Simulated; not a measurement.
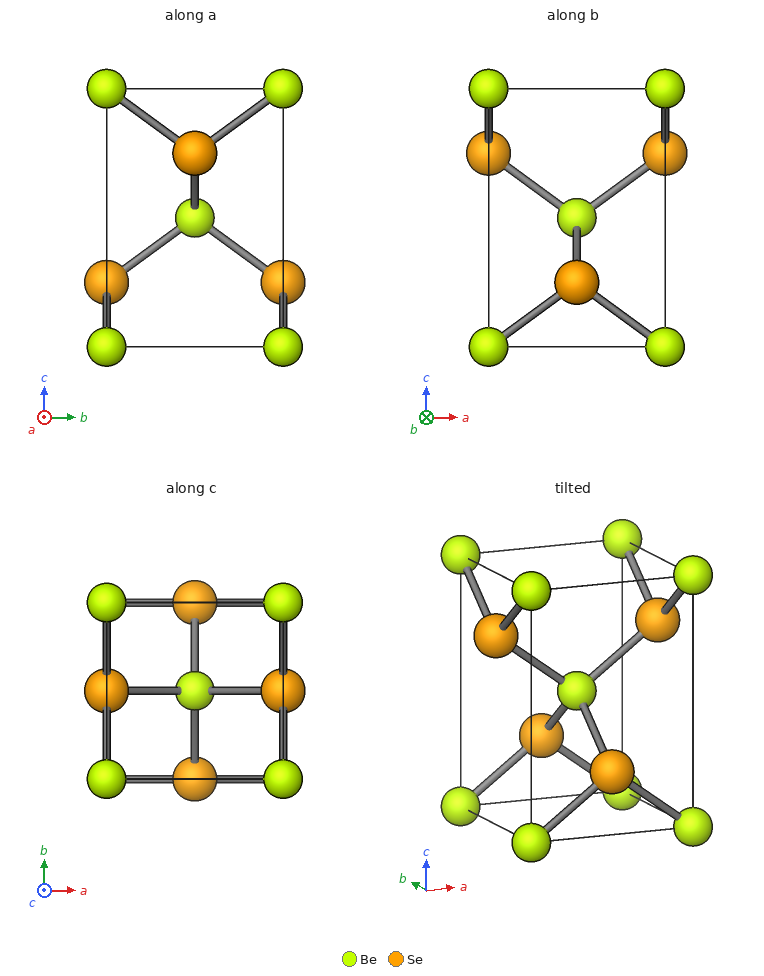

The figure gives a ball-and-stick picture of the atoms, viewed along the a axis, along the b axis, along the c axis and slightly off an axis. The edges of the conventional unit cell are marked.

Lattice parameters: a = 3.5282 Å, b = 3.5282 Å, c = 5.1621 Å, α = 90.000°, β = 90.000°, γ = 90.000°.

Write the structure as a CIF in P1 with every atom of the cell.

Answer.
```cif
data_structure
_symmetry_space_group_name_H-M 'P 1'
_symmetry_Int_Tables_number 1
_cell_length_a 3.5282
_cell_length_b 3.5282
_cell_length_c 5.1621
_cell_angle_alpha 90.000
_cell_angle_beta 90.000
_cell_angle_gamma 90.000
_cell_volume 64.26
loop_
_atom_site_label
_atom_site_type_symbol
_atom_site_fract_x
_atom_site_fract_y
_atom_site_fract_z
_atom_site_occupancy
Be1 Be 0.0000 0.0000 0.0000 1
Se1 Se 0.5000 0.0000 0.2500 1
Be2 Be 0.5000 0.5000 0.5000 1
Se2 Se 0.0000 0.5000 0.7500 1
```

The cell started as a structure type filled with these elements by a generator (whether the compound takes this form wasn't checked). The cell was then strained or its atoms displaced on purpose. It went into a calculation with the program.

At this level of theory the cell isn't at rest (compressed, at 6 GPa), so its distances can differ from those at equilibrium, the more so the softer the solid.

The r2SCAN single point behind this (2 atoms in its input) took 2.2 s of wall time on 4 threads (processor not recorded). The program was a development build.
